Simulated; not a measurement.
System: Mn, space group Im-3m (No. 229).

The given structure:
```yaml
crystal:
  lattice:
    - [-1.39820, 1.39820, 1.39820]
    - [1.39820, -1.39820, 1.39820]
    - [1.39820, 1.39820, -1.39820]
  atoms:
    - { symbol: Mn, position: [0.00000, 0.00000, 0.00000] }
```

Input of one of the runs behind the figure:
```
crystal:
  lattice:
    - [-1.3981951056, 1.3981951056, 1.3981951056]
    - [1.3981951056, -1.3981951056, 1.3981951056]
    - [1.3981951056, 1.3981951056, -1.3981951056]
  atoms:
    - { symbol: Mn, position: [0.0, 0.0, 0.0], spin: 4.0 }
magnetization:
  spin_polarized: true
kpoints:
  mp_grid: { grid: [20, 20, 20] }
  band_path:
    path:
      - [0.0, 0.0, 0.0]
      - [0.5, -0.5, 0.5]
      - [0.0, 0.0, 0.5]
      - [0.0, 0.0, 0.0]
      - [0.25, 0.25, 0.25]
      - [0.5, -0.5, 0.5]
      - [0.25, 0.25, 0.25]
      - [0.0, 0.0, 0.5]
    npoints: 8
scf:
  occupations: { method: fermi_dirac, width: 0.03 }
hamiltonian:
  xc: pbe
  pseudopotentials: { kind: paw }
output:
  forces: true
  stress: true
  eigenvalues: true
  efg: { contact_densities: true }
  populations: true
  bader: true
  dos: { projected: true, de: 0.2, e_range: [-14, 8] }
```

Run as:
```bash
dft run input.yaml --threads 1 --pin off --max-ram 3072MiB --backend cpu --events-out ev --progress --plain --runs-dir out
```

Method: periodic Kohn-Sham DFT of a crystal at fixed atoms, scaled to the stated factor times the given cell; pressure positive in compression. Level: PBE, collinear spin. The state reached is ferromagnetic.

- method: frozen-core PAW
- relativity: scalar
- k mesh: 20×20×20
- occupations: Fermi–Dirac
- smearing width: 0.03 eV
- wave cutoff: 420 eV
- PAW set: soft_2

V(given) is 10.93 Å³/atom.

What does the calculation give for the pressure and cell moment against V/V(given)? The V/V(given) takes the values 0.950, 0.975, 1.000, 1.025, 1.050.

The pressure falls from 11.9 GPa at V/V(given) 0.950 to −10.7 GPa at 1.050, and changes sign near 1.000. The cell moment rises from 0.383 μB at V/V(given) 0.950 to 0.956 μB at 1.050.

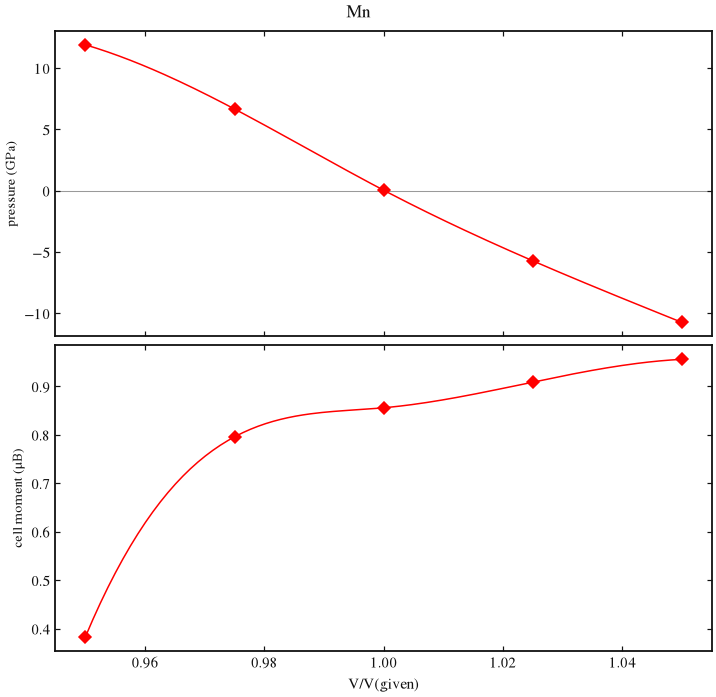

Note: the moment on Mn can depend on the start.

Time and hardware: 5 timed runs behind this took 9.4 to 22 s of wall time each (median 11 s), on one thread (processor not recorded). The program was a development build.
